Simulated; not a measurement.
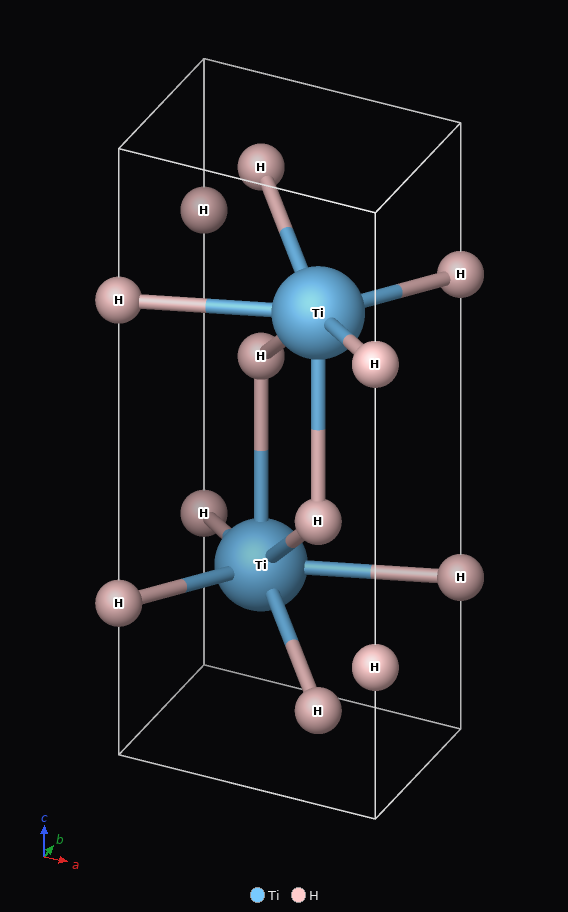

A ball-and-stick picture of a crystal structure, seen slightly off an axis. The conventional unit cell is outlined; an atom on or near a face, edge or corner is repeated at each equivalent position. Cell: a = 3.17 Å, b = 3.17 Å, c = 5.59 Å, α = 90.00°, β = 90.00°, γ = 120.00°.

The structure comes from a random cell made by a generator, so it need not be a real form of the compound. Earlier steps of the study may have refined or changed the cell and positions. An electronic-structure calculation with the program was run on it.

> Describe the crystal.

Composition: TiH3. The space group is P6_3/mmc (No. 194); the lattice is primitive hexagonal. Cell content 2 Ti, 6 H; Z = 2. Each Ti has eleven H at about 1.8 to 2.0 Å. H takes two kinds of site: 4f with four Ti in a distorted tetrahedral arrangement at about 1.9 to 2.0 Å; 2b with three Ti in a trigonal planar arrangement at about 1.8 Å. Some metal-metal contacts may not be counted. The bonds build a three-dimensional framework.

Method used: unnamed code, DFT PBE, scalar-relativistic, plane waves, PAW. It ran with wavefunction cutoff 420 eV, a 15×15×8 sampling of the Brillouin zone, Gaussian smearing of 0.1 eV, no spin polarisation.

> Is the electronic structure metallic or gapped?

No gap: in this calculation bands cross the Fermi level.

> How charged are the atoms, by the Bader scheme?

Ti +1.51 e; H -0.50 e.

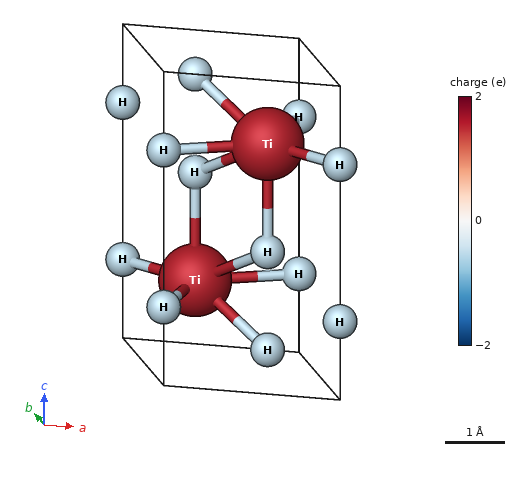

The atoms coloured by those charges. The run's cell of 8 atoms is drawn.

> Is the structure in equilibrium?

Yes. All forces vanish to within 0.01 eV/Å. The pressure is 0.0 GPa, close to zero.

Timing: the PBE single point behind this (8 atoms in its input) took 56 s of wall time on one thread of Intel Xeon Platinum 8488C (Sapphire Rapids), with a peak memory of 0.54 GiB. Command: `dft run input.yaml --threads 1 --pin off --max-ram 2048MiB --backend cpu --events-out ev --progress --plain --runs-dir out`. The host was shared, and the program was a development build.
